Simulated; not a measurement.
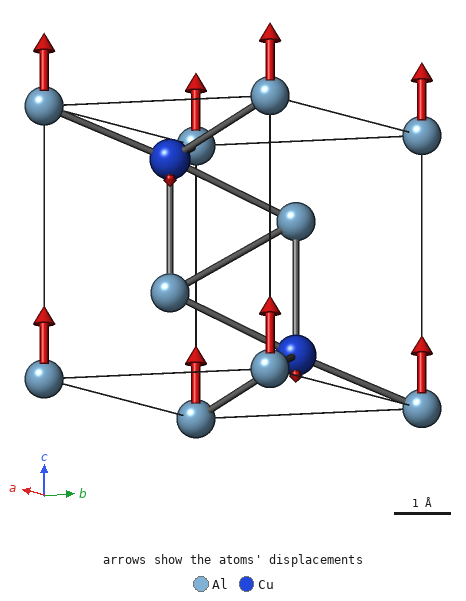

One vibrational mode of crystalline Al3Cu2 (a generated structure) at the zone centre. The red arrows give the relative displacements of the atoms. The picture is a ball-and-stick view of the cell of the calculation, seen from a free direction.

Computed with an electronic-structure code, DFT PBE, scalar-relativistic, plane waves, PAW.

Input
```yaml
crystal:
  lattice:
    - [4.144932433, 0.0, 0.0]
    - [-2.0724662165, 3.589616784, 0.0]
    - [0.0, 0.0, 5.0472411221]
  atoms:
    - { symbol: Al, position: [0.0, 0.0, 0.0] }
    - { symbol: Al, position: [0.3333333333, 0.6666666667, 0.6485288829] }
    - { symbol: Al, position: [0.6666666667, 0.3333333333, 0.3514711171] }
    - { symbol: Cu, position: [0.3333333333, 0.6666666667, 0.1592582039] }
    - { symbol: Cu, position: [0.6666666667, 0.3333333333, 0.8407417961] }
basis:
  ecutwfc: 420
kpoints:
  mp_grid: { grid: [12, 12, 8] }
hamiltonian:
  xc: pbe
scf:
  occupations: { method: fermi_dirac, width: 0.15 }
output:
  eigenvalues: true
phonons:
  method: dfpt
  eigenvectors: true
  qmesh: [2, 2, 1]
  temperatures: { t_max: 1000, t_step: 100 }
  qpath:
    path:
      - [[0.0, 0.0, 0.0], [0.5, 0.0, 0.0], [0.33333333, 0.33333333, 0.0], [0.0, 0.0, 0.0], [0.0, 0.0, 0.5], [0.5, 0.0, 0.5], [0.33333333, 0.33333333, 0.5], [0.0, 0.0, 0.5]]
      - [[0.5, 0.0, 0.5], [0.5, 0.0, 0.0]]
      - [[0.33333333, 0.33333333, 0.5], [0.33333333, 0.33333333, 0.0]]
    npoints: 8
```

Run as
```bash
dft run input.yaml --threads 1 --pin off --max-ram 2560MiB --backend cpu --events-out ev --progress --plain --runs-dir out
```

The frequencies depend somewhat on the k-mesh and the smearing.

### What mode is this, and where does it lie in the spectrum?

This is the A₂u mode at 173 cm⁻¹, optical level 3 of 8, counted from below, infrared-active by symmetry. The Al (2d) atoms hardly move; the Al (1a) sublattice moves against the Cu sublattice, along c; the kinetic energy is shared as Al 84 %, Cu 16 %. In this calculation the crystal has no gap, so free carriers would screen its infrared response.

The PBE phonon run behind this took 18 min (wall time) on one thread of Arm Neoverse V2, with a peak memory of 1.7 GiB. The host was shared with other jobs. The program was a development build.
